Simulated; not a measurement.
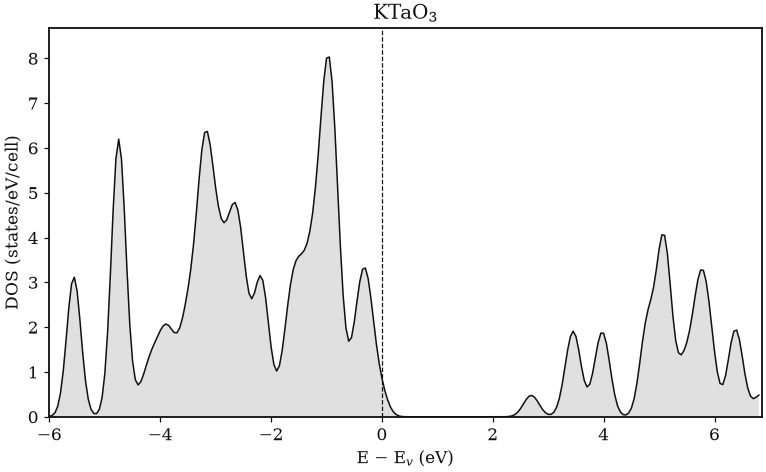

Density of states. Energies are counted from the top of the valence band. The curve is built from the levels of the k mesh with Gaussians 0.3 eV wide, which also blur the band edges.

Structure: KTaO₃, space group Cmmm (No. 65), 5 atoms in the cell, cubic perovskite type, shear (xy) strain −1.5%.

Computed with an electronic-structure code: DFT, r2SCAN, plane waves, PAW, no spin polarisation, 6×6×6 k mesh, 500 eV cutoff.

**Metal or insulator, going by the density of states?**

There is a gap; over the k points computed it is 2.60 eV (indirect; the smallest direct gap is 3.21 eV).

**Where is the tallest peak of the filled states in the window?**

Within the window shown, the tallest peak of the filled states lies 0.9 eV under the valence-band top, at about 8 states per eV and cell.

Spin-orbit coupling is left out, which matters for Ta.

Run time: the r2SCAN single point behind this (5 atoms in its input) took 5.6 s (wall time) on 2 threads of AMD EPYC 7R13 (Zen 3). The host was shared, and the program was a development build.
